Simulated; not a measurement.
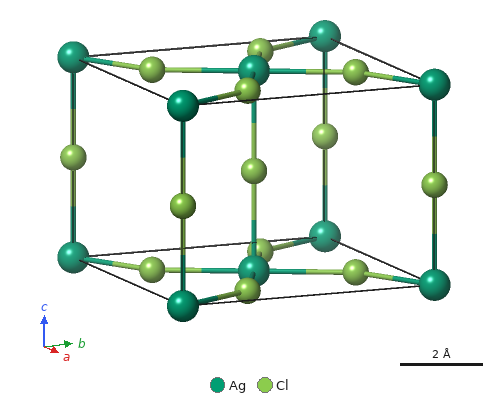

Figure: ball-and-stick view slightly off an axis. The wireframe shows the conventional unit cell. Cell: a = 6.72 Å, b = 6.72 Å, c = 5.00 Å, α = 90.00°, β = 90.00°, γ = 90.00°.

The structure comes from a structure type filled with these elements by a generator (whether the compound takes this form wasn't checked). Earlier steps of the study, as a rule a relaxation of our own, may have changed the cell and positions, so they can lie some per cent off the listed ones. The program was used for an electronic-structure calculation on it.

Characterise what is shown.

The structure is one of AgCl₃. It takes space group P4/mbm (No. 127) on a primitive tetragonal lattice. Content of the cell: 2 Ag, 6 Cl (Z = 2). Ag bonds to six Cl in an octahedral arrangement at about 2.5 Å. Cl is coordinated by two Ag at about 2.5 Å. The bonds build a three-dimensional framework.

Computational set-up: DFT LDA, scalar-relativistic, plane waves, PAW, a basis cut at 420 eV, a 6×6×8 grid in reciprocal space, Gaussian smearing of 0.1 eV, no spin polarisation.

Predict the gap.

No gap: in this calculation bands cross the Fermi level.

How are the electrons shared out in a Bader analysis?

Ag +0.81 e; Cl -0.31 to -0.25 e.

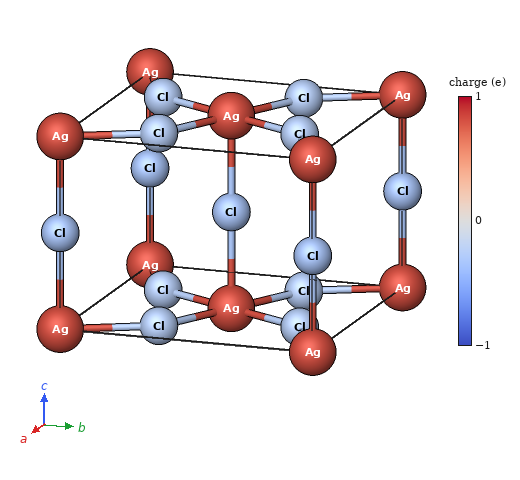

The atoms coloured by those charges. The run's cell of 8 atoms is drawn.

Can this geometry be taken as optimised?

No. The largest force is 0.16 eV/Å, on Cl. The pressure is -4.3 GPa, so the cell would contract.

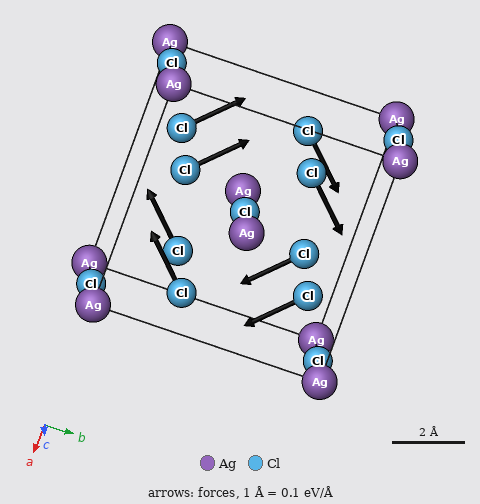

The forces as arrows. The run's cell of 8 atoms is drawn.

The LDA single point behind this (8 atoms in its input) took 2.7 min on one thread of Intel Xeon at 2.7 GHz, with a peak memory of 1.2 GiB. The command was `dft run input.yaml --threads 1 --pin off --max-ram 2560MiB --backend cpu --events-out ev --progress --plain --runs-dir out`. The host was shared, so the time is rough. The program was a development build.
